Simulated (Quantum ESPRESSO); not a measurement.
# ZnS/Si(110) interfaces: a series in the in-plane cubic lattice constant, part 2 of 10

Wanted: a table for ZnS/Si(110) interfaces against the in-plane cubic lattice constant, and what can be fitted to it.

Quantum ESPRESSO 7.5; plane-wave DFT, PBE, GBRV ultrasoft pseudopotentials.

So far. Step 2 (Relaxing cell and ions, 5.41 Å):  The last row is no step: it is a fresh SCF in the final cell with a new plane-wave basis, +1 meV from the row before.

## (3) SCF with pw.x, 5.41 Å

A bulk run at that cell gives the reference energy and levels.

Input file m0.first.bulk.in:

```
&control
  prefix = 'm0.first.bulk'
  outdir = './out'
  pseudo_dir = './pseudo'
  calculation = 'scf'
  tprnfor = .true.
/
&system
  ibrav = 0
  nat = 4
  ntyp = 2
  ecutwfc = 40
  ecutrho = 200
  occupations = 'smearing'
  smearing = 'fd'
  degauss = 0.002
  nbnd = 30
/
&electrons
  conv_thr = 1e-09
  mixing_beta = 0.4
  electron_maxstep = 120
/
ATOMIC_SPECIES
  Zn  65.3800  zn_pbe_v1.uspp.F.UPF
  S   32.0600  s_pbe_v1.4.uspp.F.UPF
CELL_PARAMETERS angstrom
  5.41000000000000 0.00000000000000 0.00000000000000
  0.00000000000000 3.82544768600000 0.00000000000000
  0.00000000000000 0.00000000000000 3.86347623200000
ATOMIC_POSITIONS crystal
  Zn  -0.000846761900 0.000000000000 0.000000000000
  S   0.250846750500 0.500000000000 0.000000000000
  Zn  0.499153302500 0.500000000000 0.500000000000
  S   0.750846708800 0.000000000000 0.500000000000
K_POINTS automatic
  6 8 8 0 0 0
```

Run with:

```bash
$ OMP_NUM_THREADS=1 mpirun -n 4 pw.x -nk 4 -in m0.first.bulk.in > m0.first.bulk.out
```

What it wrote:

```text
[banner, memory and clock lines left out]
Program PWSCF v.7.5 starts
[citation notice left out]

[...]
Message from routine setup:
[...]
bravais-lattice index     =            0
     lattice parameter (alat)  =      10.2234  a.u.
     unit-cell volume          =     539.5782 (a.u.)^3
     number of atoms/cell      =            4
     number of atomic types    =            2
     number of electrons       =        52.00
     number of Kohn-Sham states=           30
     kinetic-energy cutoff     =      40.0000  Ry
     charge density cutoff     =     200.0000  Ry
     scf convergence threshold =      1.0E-09
     mixing beta               =       0.4000
     number of iterations used =            8  plain     mixing
     Exchange-correlation=  SLA  PW   PBX  PBC
                           (   1   4   3   4   0   0   0)

[...]
PseudoPot. # 1 for Zn read from file:
     ./pseudo/zn_pbe_v1.uspp.F.UPF
     Pseudo is Ultrasoft, Zval = 20.0
     Generated by new atomic code, or converted to UPF format
     Using radial grid of  943 points,  6 beta functions with:
                l(1) =   0
                l(2) =   0
                l(3) =   1
                l(4) =   1
                l(5) =   2
                l(6) =   2
     Q(r) pseudized with  8 coefficients,  rinner =    1.100   1.100   1.100
                                                       1.100   1.100

     PseudoPot. # 2 for S  read from file:
     ./pseudo/s_pbe_v1.4.uspp.F.UPF
     Pseudo is Ultrasoft + core correction, Zval =  6.0
     Generated by new atomic code, or converted to UPF format
     Using radial grid of  907 points,  6 beta functions with:
                l(1) =   0
                l(2) =   0
                l(3) =   1
                l(4) =   1
                l(5) =   2
                l(6) =   2
     Q(r) pseudized with  8 coefficients,  rinner =    1.300   1.300   1.300
                                                       1.300   1.300

     atomic species   valence    mass     pseudopotential
     Zn               20.00    65.38000     Zn( 1.00)
     S                 6.00    32.06000     S ( 1.00)

      4 Sym. Ops. (no inversion) found

[...]
number of k points=   100  Fermi-Dirac smearing, width (Ry)=  0.0020

     Number of k-points >= 100: set verbosity='high' to print them.

     Dense  grid:    25787 G-vectors     FFT dimensions: (  48,  36,  36)

     Smooth grid:    18473 G-vectors     FFT dimensions: (  45,  30,  30)

     Initial potential from superposition of free atoms

     starting charge      51.9996, renormalised to      52.0000
     Starting wfcs are   34 randomized atomic wfcs

     per-process dynamical memory:    52.4 Mb

     Self-consistent Calculation

     iteration #  1     ecut=    40.00 Ry     beta= 0.40
     Davidson diagonalization with overlap
     ethr =  1.00E-02,  avg # of iterations =  3.9

     Threshold (ethr) on eigenvalues was too large:
     Diagonalizing with lowered threshold

     Davidson diagonalization with overlap
     ethr =  4.00E-04,  avg # of iterations =  2.2

     total energy              =    -971.49821129 Ry
     estimated scf accuracy    <       0.20880448 Ry

     iteration #  2     ecut=    40.00 Ry     beta= 0.40
[...]
total energy              =    -971.53837197 Ry
     estimated scf accuracy    <       0.02323873 Ry

     iteration #  3     ecut=    40.00 Ry     beta= 0.40
[...]
total energy              =    -971.54081587 Ry
     estimated scf accuracy    <       0.00403038 Ry

     iteration #  4     ecut=    40.00 Ry     beta= 0.40
[...]
total energy              =    -971.54094559 Ry
     estimated scf accuracy    <       0.00081348 Ry

     iteration #  5     ecut=    40.00 Ry     beta= 0.40
[...]
total energy              =    -971.54097533 Ry
     estimated scf accuracy    <       0.00006865 Ry

     iteration #  6     ecut=    40.00 Ry     beta= 0.40
[...]
total energy              =    -971.54099691 Ry
     estimated scf accuracy    <       0.00005933 Ry

     iteration #  7     ecut=    40.00 Ry     beta= 0.40
[...]
total energy              =    -971.54101262 Ry
     estimated scf accuracy    <       0.00000108 Ry

     iteration #  8     ecut=    40.00 Ry     beta= 0.40
[...]
total energy              =    -971.54101298 Ry
     estimated scf accuracy    <       0.00000022 Ry

     iteration #  9     ecut=    40.00 Ry     beta= 0.40
[...]
total energy              =    -971.54101303 Ry
     estimated scf accuracy    <          1.2E-09 Ry

     iteration # 10     ecut=    40.00 Ry     beta= 0.40
[...]
total energy              =    -971.54101304 Ry
     estimated scf accuracy    <          4.4E-09 Ry

     iteration # 11     ecut=    40.00 Ry     beta= 0.40
[...]
End of self-consistent calculation

     Number of k-points >= 100: set verbosity='high' to print the bands.

     the Fermi energy is     7.6623 ev

!    total energy              =    -971.54101304 Ry
     estimated scf accuracy    <          2.7E-10 Ry
     smearing contrib. (-TS)   =      -0.00000000 Ry
     internal energy E=F+TS    =    -971.54101304 Ry

     The total energy is F=E-TS. E is the sum of the following terms:
     one-electron contribution =    -912.73432018 Ry
     hartree contribution      =     469.87973016 Ry
     xc contribution           =    -101.38179702 Ry
     ewald contribution        =    -427.30462600 Ry

     convergence has been achieved in  11 iterations

     Forces acting on atoms (cartesian axes, Ry/au):

     atom    1 type  1   force =    -0.00005152    0.00000000    0.00000000
     atom    2 type  2   force =     0.00005168    0.00000000    0.00000000
     atom    3 type  1   force =    -0.00005191    0.00000000    0.00000000
     atom    4 type  2   force =     0.00005175    0.00000000    0.00000000

     Total force =     0.000103     Total SCF correction =     0.000003

[...]
```

It took 37 s on 4 MPI ranks of Arm Neoverse V1, shared host; peak memory 0.41 GiB; 2.5 min of CPU time.

This step gave:

```
free energy                          : -13218.4889 eV
Fermi energy                         : 7.662 eV
valence top, on the run's zero       : 6.586 eV
conduction bottom, on the run's zero : 8.612 eV
gap by band count                    : 2.026 eV
```

## (4) Potential by pp.x, 5.41 Å

plot_num = 11 writes the bare and Hartree potential, from which vacuum levels or, in a crystal, the mean potential are read.

Input file m0.first.bulk.pot.in:

```
&inputpp
  prefix = 'm0.first.bulk'
  outdir = './out'
  filplot = 'm0.first.bulk.pot.dat'
  plot_num = 11
/
```

Run with:

```bash
$ OMP_NUM_THREADS=1 mpirun -n 4 pp.x -in m0.first.bulk.pot.in > m0.first.bulk.pot.out
```

What it wrote:

```text
[banner, memory and clock lines left out]
Program POST-PROC v.7.5 starts

          URL

     ./out/m0.first.bulk.save/

     IMPORTANT: XC functional enforced from input :
     Exchange-correlation= PBE
                           (   1   4   3   4   0   0   0)
     Any further DFT definition will be discarded
     Please, verify this is what you really want

     Calling punch_plot, plot_num =  11
     Writing data to file  m0.first.bulk.pot.dat
     Message from routine chdens:
     namelist plot not found or invalid, exiting
```

Wall time 0.87 s (4 MPI ranks); peak memory 0.09 GiB.

Electrostatic potential energy of an electron; zero at the highest filled level of the SCF mesh. Table of potential energy, planar mean by z:

```csv
z (Å),"potential energy, planar mean (eV)"
0.00,-8.01
0.21,-6.84
0.43,-3.85
0.64,-0.476
0.86,1.36
1.07,1.36
1.29,-0.476
1.50,-3.85
1.72,-6.84
2.04,-7.71
2.25,-5.51
2.47,-2.07
2.68,0.688
2.90,1.57
3.11,0.688
3.33,-2.07
3.54,-5.51
3.76,-7.71
```

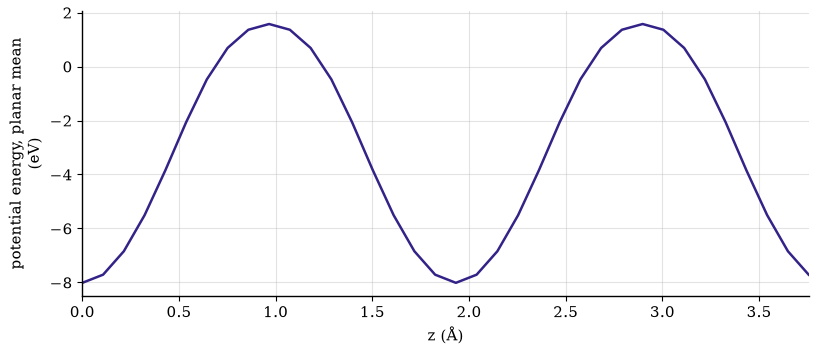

Potential energy, planar mean, plotted against z.

(Continued in part 3 of 10.)

[Logs are printed without paths, hosts, clocks, repeated set-up lines and the standing remarks that a program may print on its own settings, such as how far it seeks lower states.]

[Hosts, paths, dates, database ids (printed as entryN), source tags and the programs' standing remarks are cut or masked in the printed files.]

[Maps of the electrostatic potential energy from the unnamed code leave out the sawtooth potential of an applied field or a dipole correction, so their vacuum need not be flat; planar profiles and work functions include it.]
